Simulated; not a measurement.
```
In Sb
1.0
     6.47820    0.00000    0.00000
     0.00000    0.00000   -6.47820
     0.00000    6.47820    0.00000
In Sb
4 4
Direct
  0.50000 0.50000 0.00000
  0.00000 0.50000 0.50000
  0.00000 0.00000 0.00000
  0.50000 0.00000 0.50000
  0.75000 0.75000 0.25000
  0.25000 0.75000 0.75000
  0.25000 0.25000 0.25000
  0.75000 0.25000 0.75000
```

Space group F-43m; computed pressure about 3 GPa in this cell.

All numbers below come from DFT, PBE, plane-wave PAW, default files, with spin-orbit coupling, frozen cores.

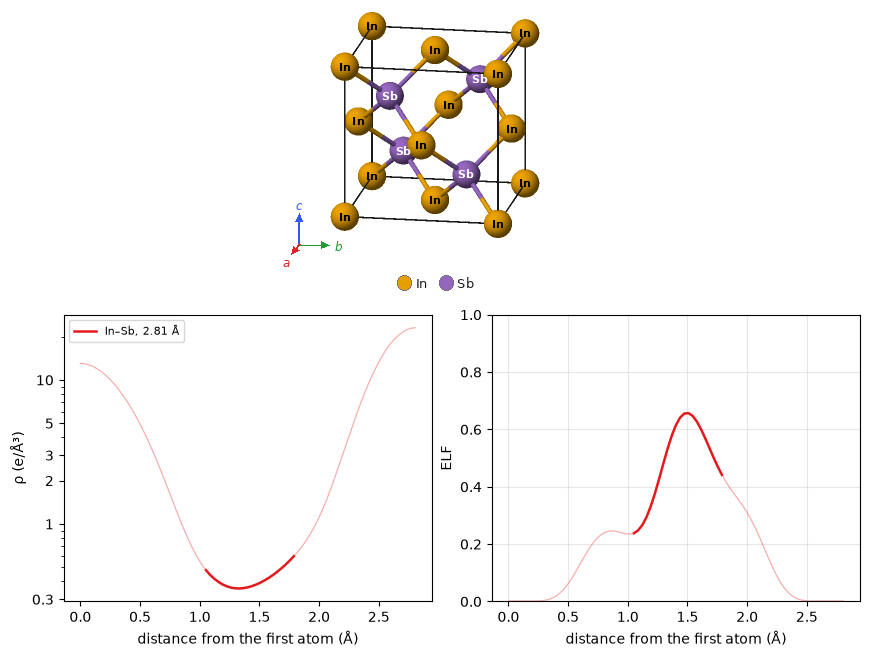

InSb. Valence charge density (pseudo) and ELF along straight lines between neighbouring atoms. Thin, pale parts lie inside the atomic spheres. The structure is drawn too.

In a PAW calculation such maps are meaningful between the atoms, not at the nuclei.

**What can be read from the curves?**

In–Sb (2.81 Å): ρ at the midpoint is about 0.36 e/Å³; the ELF peaks at about 0.65 between the atoms.

The run behind this (2 atoms in its input) took 2.3 min on one thread of Intel Xeon at 2.5 GHz (Skylake/Cascade Lake), with a peak memory of 0.68 GiB. The host was shared, so the time is rough. The program was a development build.
